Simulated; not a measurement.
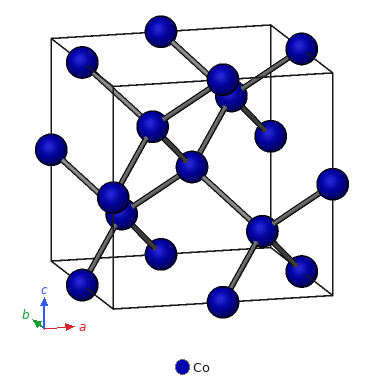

System: Co, space group Fd-3m (No. 227). The picture shows the conventional cell.

Structure:
```
CELL_PARAMETERS angstrom
0.00000 2.51730 2.51730
2.51730 0.00000 2.51730
2.51730 2.51730 0.00000
ATOMIC_POSITIONS crystal
Co 0.12500 0.12500 0.12500
Co 0.87500 0.87500 0.87500
```

Computed with an electronic-structure code: plane-wave DFT, scalar-relativistic PAW made under PBE with cores redone for the functional, no dispersion; the given relaxed cell is scaled uniformly, energy at zero smearing counts from the unscaled cell, pressure at the given Fermi-Dirac smearing is positive in compression. Level: r2SCAN, spin-polarised. The state reached is ferromagnetic.

```json
{"setting": "wave cutoff", "value": "500 eV"}
{"setting": "smearing width", "value": "0.05 eV"}
{"setting": "k mesh", "value": "12×12×12"}
```

V(given) is 15.95 Å³/atom.

What does the calculation give for the energy change per atom and pressure against V/V(given)? The V/V(given) takes the values 0.88, 0.92, 0.96, 1.00, 1.04, 1.08, 1.12.

A third-order Birch–Murnaghan fit gives V0 = 15.95 Å³/atom, B0 = 109 GPa and B′ = 4.9. The energy change per atom is 100 meV at V/V(given) 0.88 and 62 meV at 1.12; the lowest computed point is at V/V(given) 1.00 (0 meV). The pressure falls from 18.88 GPa at V/V(given) 0.88 to −9.19 GPa at 1.12, and changes sign near 1.00.

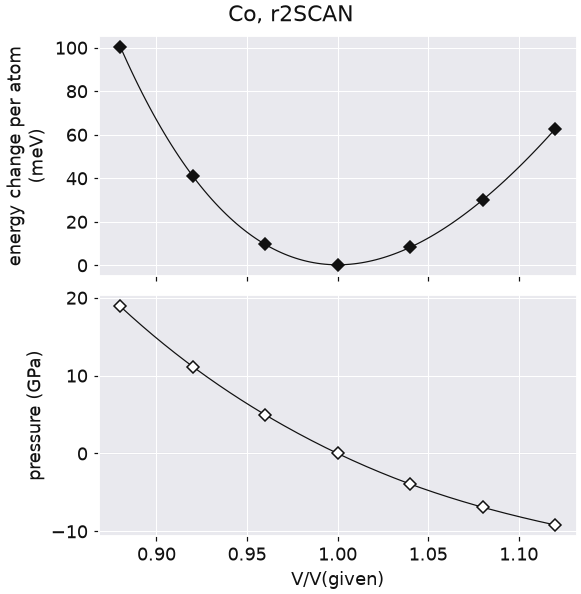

Limits of the calculation: search for a lower magnetic state is off.

Cost: 7 timed runs behind this (r2SCAN equation of state; inputs of 2 atoms) needed 29 to 36 s of wall time each (median 34 s), on one thread of Intel Xeon Platinum 8259CL (Skylake/Cascade Lake). Launch command: `dft run input.yaml --threads 1 --pin off --max-ram 3584MiB --backend cpu --events-out ev --progress --plain --runs-dir out`. The hosts were shared, so the times are rough. The program was a development build.
